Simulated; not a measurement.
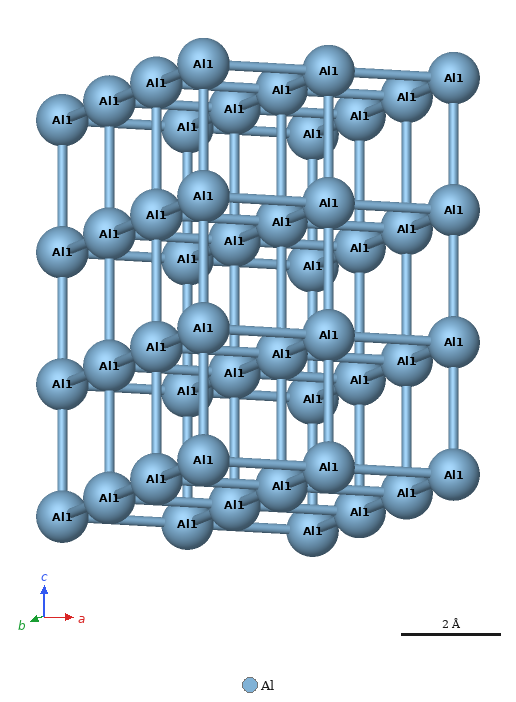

**Figure 1.** The structure as given in the input (ball-and-stick view of the cell of the calculation, repeated 2 × 3 × 3, seen at an oblique angle; atoms are numbered from 1 in the order of the input). An atom can appear more than once, as a periodic image.

# What a change does: single-point calculation on Al

System: Al (1 atom in the cell).
Method of run 1: Kohn-Sham DFT of a periodic cell, PBE0, built-in PAW, no spin polarisation.

The structure was built on a prototype by a generator; it need not be a known phase. Text and figures count atoms from 1; the logs count them from 0 in places.

**Input, run 1**
```yaml
crystal:
  lattice:
    - [2.72176, 0.0, 0.0]
    - [0.0, 2.72176, 0.0]
    - [0.0, 0.0, 2.72176]
  atoms:
    - { symbol: Al, position: [0.0, 0.0, 0.0] }
hamiltonian:
  xc: pbe0
  pseudopotentials: { kind: paw }
kpoints:
  mp_grid: { grid: [5, 5, 5] }
scf:
  occupations: { method: fermi_dirac, width: 0.05 }
output:
  forces: true
  stress: true
  eigenvalues: true
  write_density: true
  write_potential: true
  elf: true
  volumetric_format: npy
```

Hardware: 1 × NVIDIA H100 80GB HBM3, 2 threads of AMD EPYC (Zen 3), 288 GiB of memory available, shared host.

**Output, shortened to warnings, some set-up lines, iterations and results (run 1)**
```
Warning: output.stress: scf.convergence.dr2_threshold = 1e-7 eV (the SCF's general default) is looser than the 1e-10 eV advised for a printed stress (1e-10 eV for each atom of the cell: 1). What an SCF threshold leaves in a stress goes as its square root, and in the free energy as the threshold itself, and one threshold admits the most on a small cell: of the crystals measured, under no hybrid …
Warning: output.stress: scf.exx.energy_threshold = 1e-6 eV is looser than the 1e-8 eV advised for a stress under a hybrid functional (1e-8 eV for each atom of the cell: 1). Every SCF of the exchange loop can meet its threshold on dr2 while the loop round them stops early: no threshold on dr2 bounds what that leaves in the stress. Set scf.exx.energy_threshold to 1e-8 eV or tighter. The threshold …
Basis set: ecut = 420 eV, 389 PW (Γ), exchange–correlation on 40×40×40 points (8 copies of the dense FFT grid, shifted against one another)
Symmetry: 48 space group operations
k-points: 10 of 125
Initial density: superposition of atomic densities (neutral atoms: chi_scale 0, normalization atom), corrected by the library's trained network
[...]
SCF iter   1: F=—  HF=-537.171460 eV  |F-HF|=—  |Δ(HF+E_count)|=         —  Δρ=2.24e-3  dr2=1.49e-3  ethr=1.77e-3  ⟨swp⟩=6.4  Hψ=308  notcnv=0
SCF iter   2: F=—  HF=-537.171209 eV  |F-HF|=—  |Δ(HF+E_count)|=   2.51e-4  Δρ=1.02e-3  dr2=3.01e-4  ethr=4.98e-5  ⟨swp⟩=3.2  Hψ=115  notcnv=0  defer=1
SCF iter   3: F=—  HF=-537.171171 eV  |F-HF|=—  |Δ(HF+E_count)|=   3.76e-5  Δρ=5.16e-5  dr2=3.77e-7  ethr=6.22e-9  ⟨swp⟩=4.9  Hψ=193  notcnv=0
SCF iter   4: F=—  HF=-537.171172 eV  |F-HF|=—  |Δ(HF+E_count)|=   3.42e-7  Δρ=8.93e-6  dr2=2.01e-8  ethr=5.07e-9  ⟨swp⟩=3.1  Hψ=91  notcnv=0
SCF iter   5: F=-537.171172 eV  HF=-537.171172 eV  |F-HF|=1.05e-11  |Δ(HF+E_count)|=   6.22e-9  Δρ=1.35e-6  dr2=4.70e-10  ethr=2.71e-10  ⟨swp⟩=2.2  Hψ=76  notcnv=0
[... 7 lines ...]
SCF iter   7: F=-537.620063 eV  HF=-537.620063 eV  |F-HF|=1.70e-7  |Δ(HF+E_count)|=   7.06e-6  Δρ=2.99e-5  dr2=3.38e-7  ethr=4.17e-10  ⟨swp⟩=4.7  Hψ=153  notcnv=0
SCF 2 stopped early in 7 iterations: F = -537.620063 eV  dr2 = 3.38e-7
SCF iter   1: F=—  HF=-537.620056 eV  |F-HF|=—  |Δ(HF+E_count)|=         —  Δρ=4.58e-6  dr2=5.34e-7  ethr=1.47e-7  ⟨swp⟩=2.0  Hψ=120  notcnv=0
SCF iter   2: F=-537.620063 eV  HF=-537.620063 eV  |F-HF|=2.56e-10  |Δ(HF+E_count)|=   7.22e-6  Δρ=1.89e-6  dr2=5.16e-9  ethr=6.12e-11  ⟨swp⟩=4.6  Hψ=126  notcnv=0
SCF 3 converged in 2 iterations: F = -537.620063 eV  dr2 = 5.16e-9
  Residual-converged pass: ⟨swp⟩=2.1  Hψ=75  notcnv=0  max |occ|·‖R‖ = 1.8e-6 eV (tolerance 2.4e-6 eV)  dr2=5.16e-9  dr2_onsite=2.85e-10  max |Δocc| = 3.5e-23
hybrid outer 2: dexx = +2.543e-9 eV, tail = 1.09e-8 eV, Δε = 7.26e-4 eV (about 2.35e-4 eV left of the loop's levels)
at 1 of the mixer's solves, all of them in the SCFs whose states led to this one, it left a direction of its history that read negative out of its fit and stepped the other way along it
hybrid SCF converged: 2 outer / 9 inner (+5 warm-up), last move |dexx| = 2.54e-9 eV, tail = 1.09e-8 eV
Stability not checked: this state was not tested for a lower state beside it, because the functional holds exact exchange (a hybrid, or Hartree-Fock), whose exchange loop this test does not read (fock_operator; see scf.lower_state_search)
Free energy (F): -537.620063 eV
Frozen-core exchange: fock
Harris-Foulkes:  -537.620063 eV  (|F-HF|=2.56e-10)
Internal energy: -537.614266 eV  (E = F + TS)
E sigma→0 (E₀):  -537.617164 eV
Entropy (-TS):   -0.005797 eV (-5.797 meV/atom)
Fermi energy:    5.296472 eV
--- Per-component energies (eV) ---
  E_band       = 2.735236
  E_kinetic    = 20.831842
  E_local      = 4.579165  (includes V_loc(G=0)·N_el)
  E_nonlocal   = 10.571451
  E_hartree    = 0.400945
  E_xc         = -30.178092
  E_vxc        = -21.775421  (∫ρ·V_xc dr)
  E_exx        = -4.302781  (= α·E_x^exact, valence–valence)
  E_paw        = -471.923651  (= ΣΔE_a)
  E_vpaw       = -3.668160  (= ΣTr[D̂ρ^β])
  E_aug_tail   = -0.000002  (compensation charges beyond the density's cutoff)
  E_ewald      = -67.549068
  E_core_change = -0.044075  (= ΣΔE_core)
  E_smearing   = -0.005797  (= −TS)
  E_closure    = -0.000000  (closes the sum)
  Σ components = -537.620063   (vs F -537.620063, Δ=0.00e0)
--- Forces (eV/Å), atoms counted from 1 ---
  atom   1  Al    -0.00000000    -0.00000000     0.00000000
  max |Σ_I F_I| component: 1.64e-32 eV/Å
--- Stress (GPa, compression-positive) ---
       -1.053147      -0.000000       0.000000
       -0.000000      -1.053147       0.000000
        0.000000      -0.000000      -1.053147
  P = ⅓ Tr σ = -1.0531 GPa (-10.531 kbar)
```

Run 2 used a changed input.

**The two runs side by side**

```csv
quantity,run 1,run 2
outcome,converged,converged
free energy per atom (eV),−537.6201,−539.7641
"energy per atom, smearing taken to zero (eV)",−537.6172,−539.7612
gap on the mesh (eV),0.00,0.00
pressure (GPa),−1.05,−1.59
largest force (eV/Å),0.000,0.000
SCF iterations,14,16
irreducible k-points,10,10
plane waves at Γ,389,485
wall time (shared host),7 s,32 s
```

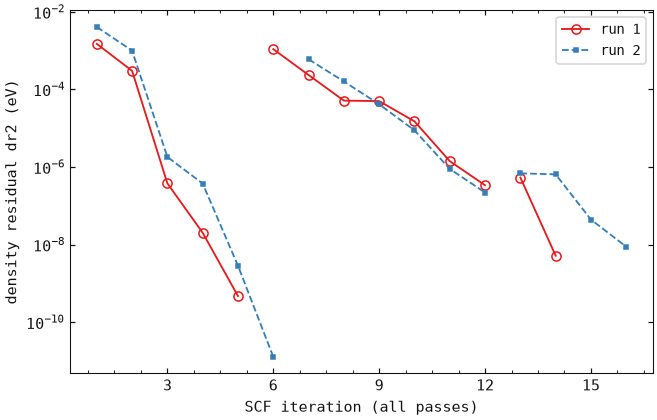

**Figure 2.** Convergence of the two runs: density residual dr2 against the SCF iteration. A break in a curve parts two SCF passes. Run 1 takes 14 iterations in all, and run 2 takes 16.

Which change of the input explains these differences?

The change (lines with − go, lines with + come):
```diff
-  xc: pbe0
+  xc: r2scan0
```

The total energies belong to different methods, so their difference says nothing on which is more stable or more accurate. The pressure goes from −1.05 to −1.59 GPa. The functional changes from PBE0 to r2scan0. The SCF takes 16 iterations against 14. The default cutoff goes from 420 to 500 eV with the change. The plane waves at Γ go from 389 to 485. On the same kind of shared host run 2 took about 4.6 times as long.

**Output, shortened to warnings, some set-up lines, iterations and results (run 2)**
```
Warning: output.stress: scf.convergence.dr2_threshold = 1e-7 eV (the SCF's general default) is looser than the 1e-10 eV advised for a printed stress (1e-10 eV for each atom of the cell: 1). What an SCF threshold leaves in a stress goes as its square root, and in the free energy as the threshold itself, and one threshold admits the most on a small cell: of the crystals measured, under no hybrid …
Warning: output.stress: scf.exx.energy_threshold = 1e-6 eV is looser than the 1e-8 eV advised for a stress under a hybrid functional (1e-8 eV for each atom of the cell: 1). Every SCF of the exchange loop can meet its threshold on dr2 while the loop round them stops early: no threshold on dr2 bounds what that leaves in the stress. Set scf.exx.energy_threshold to 1e-8 eV or tighter. The threshold …
Basis set: ecut = 500 eV, 485 PW (Γ), exchange–correlation on 80×80×80 points (64 copies of the dense FFT grid, shifted against one another)
Symmetry: 48 space group operations
k-points: 10 of 125
Initial density: superposition of atomic densities (neutral atoms: chi_scale 0, normalization atom), corrected by the library's trained network
[...]
SCF iter   1: F=—  HF=-539.988473 eV  |F-HF|=—  |Δ(HF+E_count)|=         —  Δρ=3.67e-3  dr2=4.07e-3  dr2_τ=2.47e-3  ethr=1.77e-3  ⟨swp⟩=6.8  Hψ=318  notcnv=0
SCF iter   2: F=—  HF=-539.997856 eV  |F-HF|=—  |Δ(HF+E_count)|=   9.38e-3  Δρ=1.94e-3  dr2=9.95e-4  dr2_τ=2.56e-6  ethr=1.36e-4  ⟨swp⟩=3.8  Hψ=187  notcnv=0
SCF iter   3: F=—  HF=-539.998004 eV  |F-HF|=—  |Δ(HF+E_count)|=   1.48e-4  Δρ=1.09e-4  dr2=1.81e-6  dr2_τ=8.30e-8  ethr=5.79e-8  ⟨swp⟩=3.7  Hψ=219  notcnv=0
SCF iter   4: F=—  HF=-539.998014 eV  |F-HF|=—  |Δ(HF+E_count)|=   1.03e-5  Δρ=4.90e-5  dr2=3.74e-7  dr2_τ=3.86e-9  ethr=5.79e-8  ⟨swp⟩=3.0  Hψ=88  notcnv=0
SCF iter   5: F=—  HF=-539.998016 eV  |F-HF|=—  |Δ(HF+E_count)|=   1.24e-6  Δρ=4.55e-6  dr2=2.84e-9  dr2_τ=1.74e-11  ethr=1.25e-8  ⟨swp⟩=3.1  Hψ=89  notcnv=0
[... 9 lines ...]
SCF iter   1: F=—  HF=-539.764103 eV  |F-HF|=—  |Δ(HF+E_count)|=         —  Δρ=1.19e-5  dr2=6.85e-7  dr2_τ=4.11e-11  ethr=8.08e-8  ⟨swp⟩=2.0  Hψ=120  notcnv=0
SCF iter   2: F=—  HF=-539.764103 eV  |F-HF|=—  |Δ(HF+E_count)|=   4.76e-9  Δρ=2.16e-6  dr2=6.44e-7  dr2_τ=2.37e-12  ethr=1.46e-9  ⟨swp⟩=2.3  Hψ=78  notcnv=0
SCF iter   3: F=—  HF=-539.764110 eV  |F-HF|=—  |Δ(HF+E_count)|=   7.68e-6  Δρ=1.06e-5  dr2=4.40e-8  dr2_τ=2.95e-11  ethr=2.25e-11  ⟨swp⟩=4.4  Hψ=136  notcnv=0
SCF iter   4: F=-539.764110 eV  HF=-539.764110 eV  |F-HF|=8.53e-12  |Δ(HF+E_count)|=   4.52e-9  Δρ=2.24e-7  dr2=8.78e-9  dr2_τ=3.16e-13  ethr=2.25e-11  ⟨swp⟩=4.0  Hψ=104  …
SCF 3 converged in 4 iterations: F = -539.764110 eV  dr2 = 8.78e-9
  Residual-converged pass: ⟨swp⟩=1.9  Hψ=71  notcnv=0  max |occ|·‖R‖ = 1.6e-6 eV (tolerance 2.4e-6 eV)  dr2=8.78e-9  dr2_τ=3.23e-13  dr2_onsite=1.14e-12  max |Δocc| = 1.8e-15
hybrid outer 2: dexx = +2.514e-9 eV, tail = 1.76e-8 eV, Δε = 5.27e-4 eV (about 2.74e-4 eV left of the loop's levels)
hybrid SCF converged: 2 outer / 10 inner (+6 warm-up), last move |dexx| = 2.51e-9 eV, tail = 1.76e-8 eV
Stability not checked: this state was not tested for a lower state beside it, because the functional holds exact exchange (a hybrid, or Hartree-Fock), whose exchange loop this test does not read (fock_operator; see scf.lower_state_search)
Free energy (F): -539.764110 eV
Frozen-core exchange: fock
Harris-Foulkes:  -539.764110 eV  (|F-HF|=8.53e-12)
Internal energy: -539.758310 eV  (E = F + TS)
E sigma→0 (E₀):  -539.761210 eV
Entropy (-TS):   -0.005800 eV (-5.800 meV/atom)
Fermi energy:    5.268852 eV
--- Per-component energies (eV) ---
  E_band       = 2.385084
  E_kinetic    = 20.957049
  E_local      = 4.744725  (includes V_loc(G=0)·N_el)
  E_nonlocal   = 10.205890
  E_hartree    = 0.391154
  E_xc         = -27.992242
  E_vxc        = -22.862514  (∫ρ·V_xc dr)
  E_exx        = -4.303006  (= α·E_x^exact, valence–valence)
  E_paw        = -476.128075  (= ΣΔE_a)
  E_vpaw       = -3.532849  (= ΣTr[D̂ρ^β])
  E_aug_tail   = -0.000001  (compensation charges beyond the density's cutoff)
  E_vtau       = 0.696450  (kinetic-family band-sum trace: ∫τ·v_τ [+ j·A + Jᵃ·Aᵃ] dr)
  E_ewald      = -67.549068
  E_core_change = -0.084737  (= ΣΔE_core)
  E_smearing   = -0.005800  (= −TS)
  E_closure    = 0.000000  (closes the sum)
  Σ components = -539.764110   (vs F -539.764110, Δ=0.00e0)
--- Forces (eV/Å), atoms counted from 1 ---
  atom   1  Al    -0.00000000    -0.00000000     0.00000000
  max |Σ_I F_I| component: 4.31e-32 eV/Å
--- Stress (GPa, compression-positive) ---
       -1.592399      -0.000000       0.000000
       -0.000000      -1.592399       0.000000
        0.000000       0.000000      -1.592399
  P = ⅓ Tr σ = -1.5924 GPa (-15.924 kbar)
```

For both runs: Warnings: the exchange loop's threshold is looser than advised for the stress; the SCF threshold is looser than advised for the printed stress.
